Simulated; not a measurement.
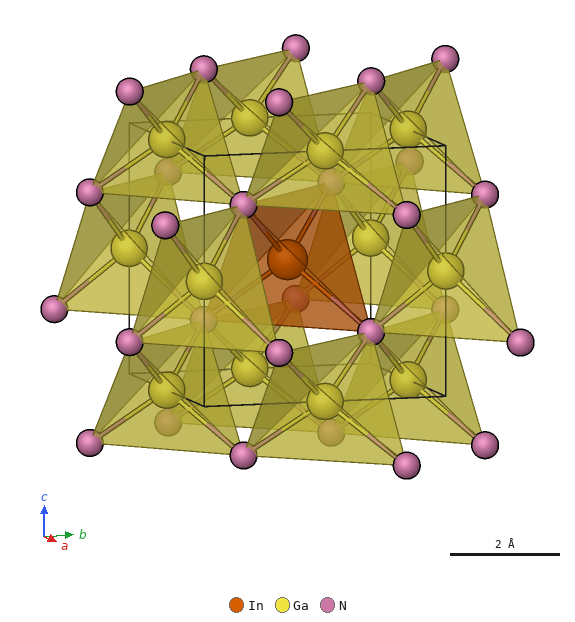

Figure 1. The starting structure (polyhedral view of the cell of the calculation, seen slightly off an axis; polyhedra are completed across the faces of the cell).

**InGa3N4: geometry relaxation**

InGa3N4 (P-43m, 8 atoms in the cell), computed with DFT PBE, scalar-relativistic, plane waves, PAW, no spin polarisation.

The structure was made by a generator, so it may or may not be a known phase.

**The program's output**
```
Engine: dft, x86_64-unknown-linux-gnu
Pseudopotentials: kind: paw
Pseudopotential: In, paw, valence charge 13, recommended cutoff 420 eV (normal), In.paw
Pseudopotential: Ga, paw, valence charge 13, recommended cutoff 420 eV (normal), Ga.paw
Pseudopotential: N, paw, valence charge 5, recommended cutoff 420 eV (normal), N.paw
Functional definition: PBE
  parameter kappa = 0.804
  parameter beta = 0.06672455060314922
  exchange = pbe_x(kappa = kappa, mu = beta*pi^2/3)
  correlation = pbe_c(beta = beta)
Crystal: 8 atoms, lattice volume = 102.068 Å³
Basis set: ecut = 420 eV, 1935 PW (Γ), exchange–correlation on 64×64×64 points (8 copies of the dense FFT grid, shifted against one another)
Bands: 44, of which v1, the nominal top of the filled ones, is band 36 counted from 1 (35 counted from 0)
Symmetry: 24 space group operations
Space group: P-43m (ITA 215), of the structure as read, at distance tolerance 4.7e-5 Å
k-points: 20 of 216 (time reversal used)
Non-local potential: In, projectors of the file, l = 0: 2, l = 1: 2, l = 2: 2, l = 3: 2
Non-local potential: Ga, projectors of the file, l = 0: 2, l = 1: 2, l = 2: 3, l = 3: 1
Non-local potential: N, projectors of the file, l = 0: 2, l = 1: 2, l = 2: 1
PAW form: soft (Blöchl's): semilocal exchange-correlation on the pseudo side does not see the compensation charge
PAW one-centre angular grid: In, 590 points (default); XC on 64 Gauss nodes
PAW one-centre angular grid: Ga, 590 points (default); XC on 64 Gauss nodes
PAW one-centre angular grid: N, 110 points (default); XC on 64 Gauss nodes
Initial density: superposition of atomic densities (neutral atoms: chi_scale 0, normalization atom), corrected by the library's trained network
Initial wavefunctions: pseudopotential atomic-orbital guess
Functional: x = pbe(κ = 0.804, μ = 0.2195149727645171), c = pbe(β = 0.06672455060314922)
SCF iter   1: F=—  HF=-18484.990554 eV  |F-HF|=—  |Δ(HF+E_count)|=         —  Δρ=1.57e-3  dr2=2.14e-3  ethr=1.77e-3  ⟨swp⟩=6.7  Hψ=3336  notcnv=0  defer=2
preconditioner: auto → Resta (q_TF=auto, 2.574 Å⁻¹)  ε∞=4.9  [insulator: Δε(μ)=0.829 eV  Ē_g=15.816 eV  σ=0.020 eV  W_gap=1.00  n_scr=26 (ndim 8)  ℏωp=31.2 eV  f_vac=0.002  D(μ)=0.00/eV (n_scr^D=0)  ε∞_Penn≈4.9]
SCF iter   2: F=—  HF=-18484.990848 eV  |F-HF|=—  |Δ(HF+E_count)|=   2.94e-4  Δρ=7.86e-4  dr2=5.09e-4  ethr=2.98e-6  ⟨swp⟩=2.0  Hψ=1741  notcnv=0  defer=24
SCF iter   3: F=—  HF=-18484.991008 eV  |F-HF|=—  |Δ(HF+E_count)|=   1.60e-4  Δρ=2.08e-4  dr2=2.59e-5  ethr=7.07e-7  ⟨swp⟩=2.0  Hψ=1446  notcnv=0  defer=24
SCF iter   4: F=—  HF=-18484.991027 eV  |F-HF|=—  |Δ(HF+E_count)|=   1.87e-5  Δρ=8.85e-5  dr2=6.91e-6  ethr=3.60e-8  ⟨swp⟩=2.0  Hψ=1431  notcnv=0  defer=24
SCF iter   5: F=—  HF=-18484.991030 eV  |F-HF|=—  |Δ(HF+E_count)|=   3.54e-6  Δρ=2.59e-5  dr2=6.83e-7  ethr=9.60e-9  ⟨swp⟩=2.2  Hψ=1399  notcnv=0  defer=24
SCF iter   6: F=-18484.991031 eV  HF=-18484.991031 eV  |F-HF|=7.60e-8  |Δ(HF+E_count)|=   4.58e-7  Δρ=9.05e-6  dr2=8.48e-8  ethr=1.39e-10  ⟨swp⟩=12.2  Hψ=6290  notcnv=0
SCF 1 converged in 6 iterations: F = -18484.991031 eV  dr2 = 8.48e-8
  greatest PAW one-centre occupation: 0.995 electrons in one spin orbital (limit 2), on the Ga atom at site 1 (counted from 0), in its partial waves of l = 2
relax step   1: F+E_penalty+E_count = -18484.99103062 eV  Δ(F+E_penalty+E_count) = +0.000e0 eV  max|allowed force component| = 3.553e-4 eV/Å  Δτ_max = 0.0000 Å  P = +0.009 GPa  Ω = 102.068 Å³  (6 SCF iters, dr2 threshold 1.00e-7 eV, accepted)
Initial density: handed on by an earlier stage of this run
Initial wavefunctions: pseudopotential atomic-orbital guess (no wavefunctions were taken with the density)
iter 1 solved again at ethr=2.96e-8 eV; its pass at ethr=3.10e-3 eV (dr2=2.13e-5 eV) is discarded
SCF iter   1: F=—  HF=-18484.991006 eV  |F-HF|=—  |Δ(HF+E_count)|=         —  Δρ=9.64e-6  dr2=8.61e-8  ethr=2.96e-8  ⟨swp⟩=3.0  Hψ=5863  notcnv=0
preconditioner: auto → Resta (q_TF=auto, 2.574 Å⁻¹)  ε∞=4.9  [insulator: Δε(μ)=0.839 eV  Ē_g=15.819 eV  σ=0.020 eV  W_gap=1.00  n_scr=26 (ndim 8)  ℏωp=31.2 eV  f_vac=0.002  D(μ)=0.00/eV (n_scr^D=0)  ε∞_Penn≈4.9]
SCF iter   2: F=—  HF=-18484.991031 eV  |F-HF|=—  |Δ(HF+E_count)|=   2.48e-5  Δρ=5.95e-6  dr2=4.23e-8  ethr=1.20e-10  ⟨swp⟩=2.0  Hψ=1600  notcnv=0
SCF iter   3: F=—  HF=-18484.991031 eV  |F-HF|=—  |Δ(HF+E_count)|=   4.38e-8  Δρ=1.76e-6  dr2=2.48e-9  ethr=5.88e-11  ⟨swp⟩=2.0  Hψ=1275  notcnv=0
SCF iter   4: F=—  HF=-18484.991031 eV  |F-HF|=—  |Δ(HF+E_count)|=   1.71e-9  Δρ=6.83e-7  dr2=1.70e-10  ethr=3.44e-12  ⟨swp⟩=2.0  Hψ=1543  notcnv=0
iter 5 did not close the SCF: its close was put off for the readings that it lacked (scf_convergence_deferred on its scf_iter line)
SCF iter   5: F=-18484.991031 eV  HF=-18484.991031 eV  |F-HF|=5.82e-11  |Δ(HF+E_count)|=  4.37e-11  Δρ=3.64e-7  dr2=5.93e-11  ethr=1.00e-12  ⟨swp⟩=2.1  Hψ=1331  notcnv=0
SCF iter   6: F=-18484.991031 eV  HF=-18484.991031 eV  |F-HF|=0.00e0  |Δ(HF+E_count)|=  7.28e-11  Δρ=5.32e-8  dr2=2.12e-12  ethr=1.00e-12  ⟨swp⟩=4.8  Hψ=4011  notcnv=0
SCF 2 converged in 6 iterations: F = -18484.991031 eV  dr2 = 2.12e-12
  greatest PAW one-centre occupation: 0.995 electrons in one spin orbital (limit 2), on the Ga atom at site 3 (counted from 0), in its partial waves of l = 2
relax step   2: F+E_penalty+E_count = -18484.99103063 eV  Δ(F+E_penalty+E_count) = -1.392e-8 eV  max|allowed force component| = 3.400e-4 eV/Å  Δτ_max = 0.0000 Å  P = +0.009 GPa  Ω = 102.068 Å³  stress off target by 9.32e-3 GPa  SCF on the basis re-selected at this cell (its energy is not comparable with the rows above)  (6 SCF iters)
```

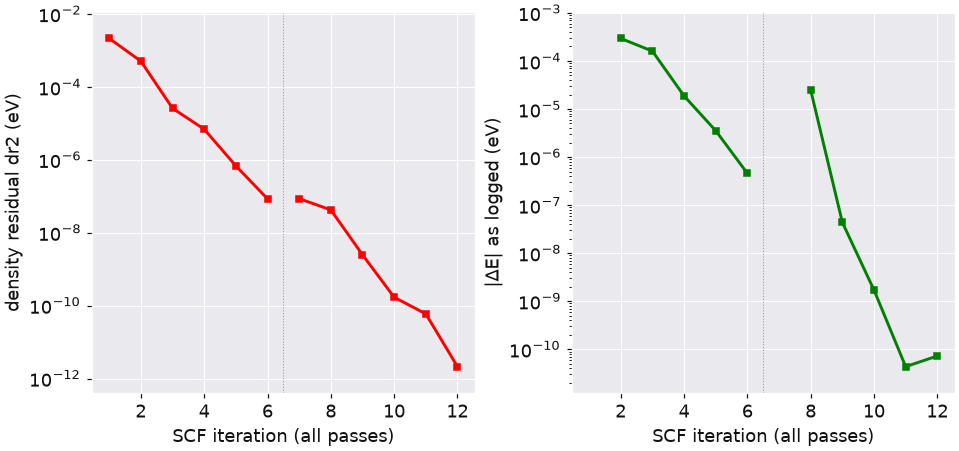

Figure 2. Convergence of the self-consistent field: density residual dr2 and size of the energy change against the SCF iteration. The dotted lines part the SCF passes of the relaxation: geometry steps, rejected trials and re-solves on a re-selected basis. The passes take 6 and 6 iterations.

```
basis re-selected at this cell: Δ(F+E_penalty+E_count) = -1.392e-8 eV, ΔP = -0.000 GPa vs the last step (what re-selecting the basis moved, of the pressure what is left beyond the Pulay correction that the steps carried, after the strain that the cell walked since its last selection, with what the two solves' SCF thresholds leave and, on support functions, any second-order correction that the steps lacked; it is no measure of the basis error at this ecutwfc). This SCF's stress stands 9.32e-3 GPa from its target on what of the cell is left free (relax.cell.stress_tol is 5.00e-2 GPa) and its largest allowed force component is 3.40e-4 eV/Å (relax.f_tol is 1.00e-2 eV/Å): within both
SCF converged after 6 iterations
Free energy (F): -18484.991031 eV
Harris-Foulkes:  -18484.991031 eV  (|F-HF|=0.00e0)
Internal energy: -18484.991031 eV  (E = F + TS)
E sigma→0 (E₀):  -18484.991031 eV
Fermi energy:    9.656637 eV
--- Per-component energies (eV) ---
  E_band       = -43.222144
  E_kinetic    = 1109.926791
  E_local      = -7244.093692  (includes V_loc(G=0)·N_el)
  E_nonlocal   = 1837.902166
  E_hartree    = 3233.882629
  E_xc         = -658.930615
  E_vxc        = -574.548596  (∫ρ·V_xc dr)
  E_paw        = -10646.500642  (= ΣΔE_a)
  E_vpaw       = -1640.174248  (= ΣTr[D̂ρ^β])
  E_aug_tail   = 0.000194  (compensation charges beyond the density's cutoff)
  E_ewald      = -6117.177862
  E_smearing   = -0.000000  (= −TS)
  E_closure    = -0.000000  (closes the sum)
  Σ components = -18484.991031   (vs F -18484.991031, Δ=0.00e0)
--- Forces (eV/Å), atoms counted from 1 ---
  atom   1  In     0.00000000    -0.00000000     0.00000000
  atom   2  Ga     0.00000000     0.00000000    -0.00000000
  atom   3  Ga     0.00000000     0.00000000     0.00000000
  atom   4  Ga     0.00000000    -0.00000000     0.00000000
  atom   5  N      0.00034001    -0.00034001     0.00034001
  atom   6  N      0.00034001     0.00034001    -0.00034001
  atom   7  N     -0.00034001    -0.00034001    -0.00034001
  atom   8  N     -0.00034001     0.00034001     0.00034001
  max |Σ_I F_I| component: 3.82e-17 eV/Å
--- Stress (GPa, compression-positive) ---
        0.009320       0.000000       0.000000
       -0.000000       0.009320      -0.000000
        0.000000      -0.000000       0.009320
  P = ⅓ Tr σ = 0.0093 GPa (0.093 kbar)
--- Band table (eV; the first three rows and the last of 20) ---
  k-point 0: bands = ["-6.0930", "-5.5049", "-5.5049", "-5.5049", "-4.2630", "-4.2630", "-4.2630", "-4.1886", "-4.1886", "-4.1588", "-4.0386", "-4.0386", "-4.0386", "-3.9977", "-3.9785", "-3.9785", "-3.8142", "-3.8142", "-3.8142", "-3.6731", "-3.6731", "-2.0965", "-2.0965", "-2.0965", "3.2536", "3.2536", "4.0874", "6.6083", "6.6083", "6.6083", "6.8952", "6.8952", "6.8952", "9.2369", "9.2369", "9.2369", "10.0758", "12.5422", "12.5422", "12.5422", "15.2405", "15.6834", "15.6834", "19.1889"]
  k-point 1: bands = ["-6.0226", "-5.5081", "-5.5024", "-5.5024", "-4.2484", "-4.2484", "-4.2324", "-4.1778", "-4.1770", "-4.1437", "-4.0623", "-4.0623", "-4.0389", "-4.0027", "-3.9872", "-3.9754", "-3.8464", "-3.8464", "-3.8092", "-3.6785", "-3.6773", "-2.3767", "-2.0294", "-2.0294", "3.3019", "3.5250", "4.2828", "6.4463", "6.4495", "6.4495", "6.6328", "6.9470", "6.9470", "8.3137", "9.0749", "9.0749", "11.0568", "12.7124", "13.0527", "13.0527", "15.4522", "15.8737", "15.9924", "18.5262"]
  k-point 2: bands = ["-5.8597", "-5.5268", "-5.4971", "-5.4971", "-4.2110", "-4.2110", "-4.1720", "-4.1537", "-4.1397", "-4.1133", "-4.1133", "-4.0741", "-4.0398", "-4.0147", "-4.0025", "-3.9686", "-3.9094", "-3.9094", "-3.7943", "-3.6861", "-3.6762", "-2.9750", "-1.8986", "-1.8986", "3.4108", "4.0045", "4.9206", "6.0511", "6.0511", "6.0744", "6.1252", "7.1655", "7.3063", "7.3063", "8.6184", "8.6184", "12.2879", "13.0898", "14.2591", "14.2591", "15.7238", "16.4211", "16.6475", "17.3015"]
  k-point 19: bands = ["-5.6398", "-5.6398", "-5.6398", "-5.4486", "-4.2180", "-4.2180", "-4.2180", "-4.2075", "-4.2075", "-4.1071", "-4.1071", "-4.1071", "-4.0105", "-4.0105", "-4.0105", "-3.8665", "-3.8665", "-3.8665", "-3.6372", "-3.6372", "-2.8200", "-2.4041", "-2.4041", "-2.4041", "2.6095", "2.6095", "2.6095", "3.1192", "8.0127", "8.0127", "8.2028", "8.2028", "8.2028", "8.7190", "8.7190", "8.7190", "13.0310", "13.0310", "13.0310", "13.4140", "17.0879", "17.0879", "17.0879", "17.7212"]
--- Relaxed structure (1 steps of the walk, 1 accepted, 1 SCFs on fresh bases) ---
  F+E_penalty+E_count = -18484.99103063 eV   max|allowed force component| = 3.400e-4 eV/Å   (the final SCF, on the basis selected at the relaxed cell)
  cell:  # Å, volume = 102.0676 Å³
    - [4.6733612439, 0.0, 0.0]
    - [0.0, 4.6733612439, 0.0]
    - [0.0, 0.0, 4.6733612439]
  atoms:
    - { symbol: In, position: [0.5, 0.5, 0.5] }
    - { symbol: Ga, position: [0.5, 0.0, 0.0] }
    - { symbol: Ga, position: [0.0, 0.0, 0.5] }
    - { symbol: Ga, position: [0.0, 0.5, 0.0] }
    - { symbol: N, position: [0.7641507779, 0.23584922210000003, 0.7641507779] }
    - { symbol: N, position: [0.7641507779, 0.7641507779, 0.23584922210000003] }
    - { symbol: N, position: [0.23584922210000003, 0.23584922210000003, 0.23584922210000003] }
    - { symbol: N, position: [0.23584922210000003, 0.7641507779, 0.7641507779] }
```

**Trajectory as extended XYZ (Å, eV, eV/Å), 2 frames, from step=1 to step=2**
```
8
Lattice="4.6734 0.0000 0.0000 0.0000 4.6734 0.0000 0.0000 0.0000 4.6734" Properties=species:S:1:pos:R:3:forces:R:3 step=1 energy=-18484.99103 pressure_GPa=0.01
In    2.3367    2.3367    2.3367    0.0000   0.0000   0.0000
Ga    2.3367    0.0000    0.0000    0.0000   0.0000   0.0000
Ga    0.0000    0.0000    2.3367    0.0000   0.0000   0.0000
Ga    0.0000    2.3367    0.0000    0.0000   0.0000   0.0000
N     3.5712    1.1022    3.5712    0.0004  -0.0004   0.0004
N     3.5712    3.5712    1.1022    0.0004   0.0004  -0.0004
N     1.1022    1.1022    1.1022   -0.0004  -0.0004  -0.0004
N     1.1022    3.5712    3.5712   -0.0004   0.0004   0.0004
8
Lattice="4.6734 0.0000 0.0000 0.0000 4.6734 0.0000 0.0000 0.0000 4.6734" Properties=species:S:1:pos:R:3:forces:R:3 step=2 energy=-18484.99103 pressure_GPa=0.01
In    2.3367    2.3367    2.3367    0.0000   0.0000   0.0000
Ga    2.3367    0.0000    0.0000    0.0000   0.0000   0.0000
Ga    0.0000    0.0000    2.3367    0.0000   0.0000   0.0000
Ga    0.0000    2.3367    0.0000    0.0000   0.0000   0.0000
N     3.5712    1.1022    3.5712    0.0003  -0.0003   0.0003
N     3.5712    3.5712    1.1022    0.0003   0.0003  -0.0003
N     1.1022    1.1022    1.1022   -0.0003  -0.0003  -0.0003
N     1.1022    3.5712    3.5712   -0.0003   0.0003   0.0003
```

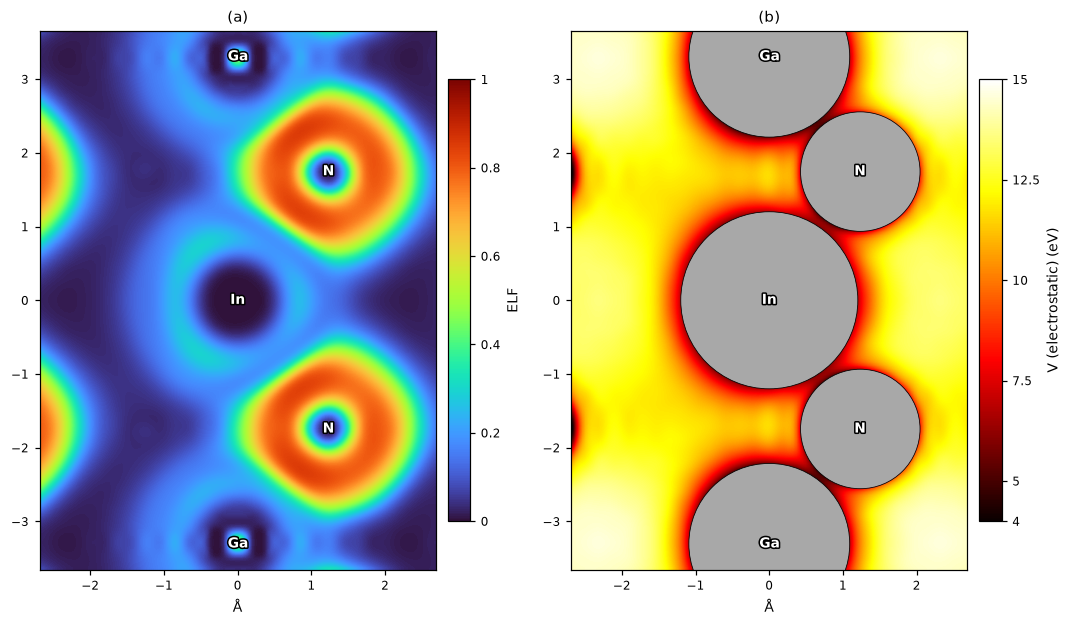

Figure 3. (a) ELF; (b) electrostatic potential (local pseudopotential plus Hartree) felt by an electron on the (101) plane of the conventional cell. Grey discs, where drawn, cover atomic cores. The section cuts through In, Ga and N sites. Ga–N (1.99 Å): the ELF is about 0.45 at the midpoint. In–N (2.14 Å): the ELF is about 0.25 at the midpoint. The strong features right at Ga lie inside the PAW spheres (semicore, d or f shells) and say nothing about bonding. Outside the cores the potential energy rises away from the atoms and is highest about 1.9 Å from the nearest atoms; outside the discs it spans about 10 eV, and its zero is arbitrary. The fields are those of the smooth PAW valence density.

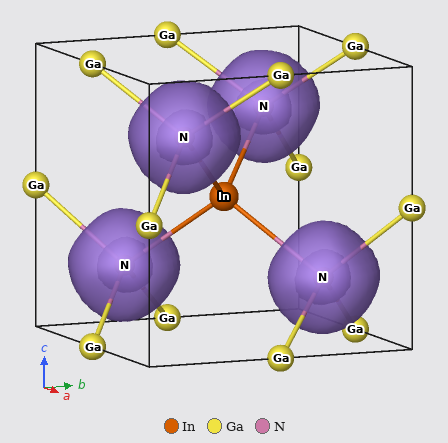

Figure 4. Isosurface of the electron localisation function at 0.7 (purple), seen slightly off an axis. Only the valence region is drawn (cores and ρ < 0.01 e/Å³ removed). Sticks mark near contacts. The outline is the cell set on symmetry axes. Values along the shortest contacts: Ga–N (1.99 Å): the ELF is about 0.45 at the midpoint. In–N (2.14 Å): the ELF is about 0.25 at the midpoint.

This output came from the following input.

**Input**
```yaml
crystal:
  lattice:
    - [4.6733612439, 0.0, 0.0]
    - [0.0, 4.6733612439, 0.0]
    - [0.0, 0.0, 4.6733612439]
  atoms:
    - { symbol: In, position: [0.5, 0.5, 0.5] }
    - { symbol: Ga, position: [0.5, 0.0, 0.0] }
    - { symbol: Ga, position: [0.0, 0.0, 0.5] }
    - { symbol: Ga, position: [0.0, 0.5, 0.0] }
    - { symbol: "N", position: [0.7641507779, 0.2358492221, 0.7641507779] }
    - { symbol: "N", position: [0.7641507779, 0.7641507779, 0.2358492221] }
    - { symbol: "N", position: [0.2358492221, 0.2358492221, 0.2358492221] }
    - { symbol: "N", position: [0.2358492221, 0.7641507779, 0.7641507779] }
basis:
  ecutwfc: 420
kpoints:
  mp_grid: { grid: [6, 6, 6] }
hamiltonian:
  xc: pbe
scf:
  occupations: { method: gaussian, width: 0.02 }
output:
  forces: true
  stress: true
  eigenvalues: true
  write_density: true
  write_potential: true
  elf: true
  volumetric_format: npy
relax:
  adjacent_minimum: "off"
  f_tol: 0.01
  max_steps: 80
  cell: { stress_tol: 0.05 }
```

Launched with:
```bash
dft run input.yaml --threads 1 --pin off --max-ram 2560MiB --backend cpu --events-out ev --progress --plain --runs-dir out
```

**Results in brief**

```tsv
quantity	value
outcome	converged
space group (tolerance 0.01 Å)	P-43m (215)
electrons treated	72
free energy	−18484.9910 eV
Fermi energy	9.657 eV
gap on the k-point mesh	0.84 eV
pressure	0.01 GPa
final volume	102.07 Å³
largest force (length of the vector) at the end	0.001 eV/Å
final cell	a = 4.673 Å, b = 4.673 Å, c = 4.673 Å, α = 90.00°, β = 90.00°, γ = 90.00°
hardware	1 thread of Intel Xeon @ 2.50GHz (Skylake/Cascade Lake), 64 GiB of memory available, shared host
wall time	17 s
peak memory	0.42 GiB
```
